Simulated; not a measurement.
ZrS₂ (P-3m1, No. 164): the end point of a relaxation with the program, DFT PBEsol, scalar-relativistic, plane waves, PAW.

```
Zr S
1.0
     3.62727    0.00000    0.00000
    -1.81364    3.14131    0.00000
     0.00000    0.00000    5.87634
Zr S
1 2
Direct
  0.00000 0.00000 0.00000
  0.33333 0.66667 0.24726
  0.66667 0.33333 0.75274
```

Q: What will a projected-potential map along [101] show? Computed as the sum of neutral-atom potentials (tabulated electron scattering factors, B = 0.5 Å²) projected along the beam and smoothed by 0.25 Å; brighter is more positive.

A: The columns repeat on an oblique net of 3.09 × 3.50 Å with an angle of 116° (plane group p2). The brightest columns hold 1 Zr per repeat; in falling brightness follow 1 S (about 50 %). Brightness is counted from the darkest point of the image. The shortest distance between visible columns is 1.05 Å in projection (between S columns). Along the beam the structure repeats every 6.91 Å (by the cell; the image doesn't show it).

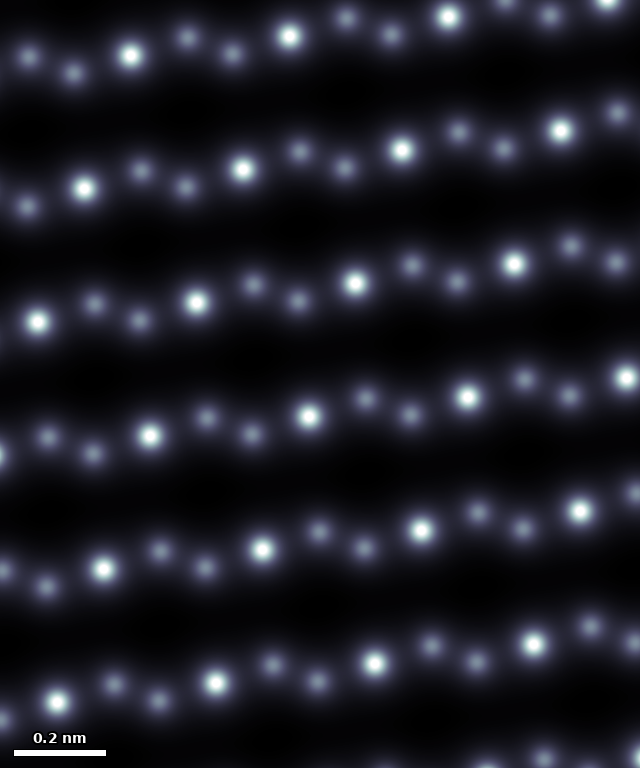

The simulated image.

Q: What mean inner potential do neutral atoms give for this crystal?

A: About 16 V (the sum of the forward scattering factors over the cell volume; bonding usually lowers the true value).

Run time: the PBEsol elastic-constant run behind this (3 atoms in its input) took 94 s of wall time on 4 threads (processor not recorded). The program was a development build.
